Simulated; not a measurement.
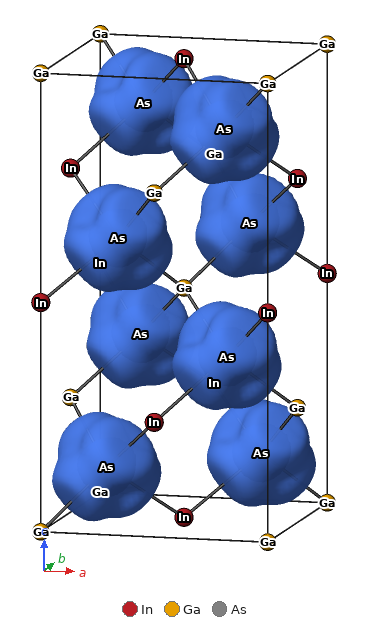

The picture shows: InGaAs₂. Isosurface of the electron localisation function at 0.6 (blue), seen slightly off an axis. Core shells and regions of very low density are left out. Sticks mark near contacts.

Space group I-42d; a cell that goes back to a database of computed crystals (as listed there, or changed since), not necessarily the ambient phase; started from the GaCuS2-122 prototype, which need not be the ambient phase.

These are results of DFT, PBEsol, plane waves, PAW, not measurements.

Core electrons are frozen (PAW), and the valence fields are smoothed inside the atomic spheres.

```
In Ga As
1.0
     5.88279    0.00000    0.00000
     0.00000    5.88279    0.00000
     0.00000    0.00000   11.67991
In Ga As
4 4 8
Direct
  0.00000 0.00000 0.50000
  0.50000 0.50000 0.00000
  0.50000 0.00000 0.25000
  0.00000 0.50000 0.75000
  0.00000 0.50000 0.25000
  0.50000 0.00000 0.75000
  0.00000 0.00000 0.00000
  0.50000 0.50000 0.50000
  0.27512 0.25000 0.62500
  0.77512 0.75000 0.12500
  0.25000 0.72488 0.37500
  0.75000 0.22488 0.87500
  0.22488 0.25000 0.12500
  0.72488 0.75000 0.62500
  0.75000 0.27512 0.37500
  0.25000 0.77512 0.87500
```

Question: Describe the localisation domains.

Answer: The ELF exceeds this value in eight regions on As in which the atom's valence shell and bonds are merged, counted in one cell of 16 atoms. Any copies at cell faces, edges or corners count once. Along the contacts the grid gives the following. Ga–As (2.46 Å): the ELF peaks at about 0.75 between the atoms, as expected for localised, covalent bonding. In–As (2.63 Å): the ELF peaks at about 0.75 between the atoms.

Timing: the PBEsol relaxation behind this (8 atoms in its input) needed 65 s of wall time on 4 threads of Arm Neoverse V1, with a peak memory of 0.84 GiB. Launch command: `dft run input.yaml --threads 4 --pin off --max-ram 4608MiB --backend cpu --events-out ev --progress --plain --runs-dir out`. The host was shared, so the time is rough. The program was a development build.
